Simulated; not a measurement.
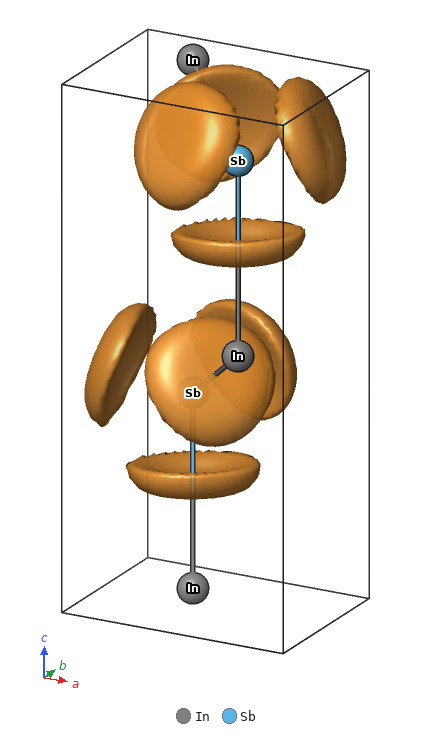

InSb. Isosurface of the ELF at 0.6 (orange), seen slightly off an axis. Core shells and regions of very low density are left out. Sticks mark near contacts.

Space group P6₃mc; started from the wurtzite prototype, which need not be the ambient phase; changed on purpose from its base cell (uniaxial z strain +3.0%).

Level of theory: DFT, HSE06, plane waves, PAW.

In a PAW calculation such maps are meaningful between the atoms, not at the nuclei.

> Identify the bonds, lone pairs and shells in this picture.

The surface consists of eight regions between bonded In–Sb atoms (shared pairs), counted in one cell of 4 atoms. Any copies at cell faces, edges or corners count once. Along the contacts the grid gives the following. In–Sb (2.86 Å): the ELF peaks at about 0.70 between the atoms. In–Sb (2.90 Å): the ELF peaks at about 0.70 between the atoms.

Run time: the HSE06 single point behind this (4 atoms in its input) took 49 s (wall time) on one NVIDIA H100 GPU, with 2 threads of AMD EPYC 7R13 (Zen 3). The host was shared, and the program was a development build.
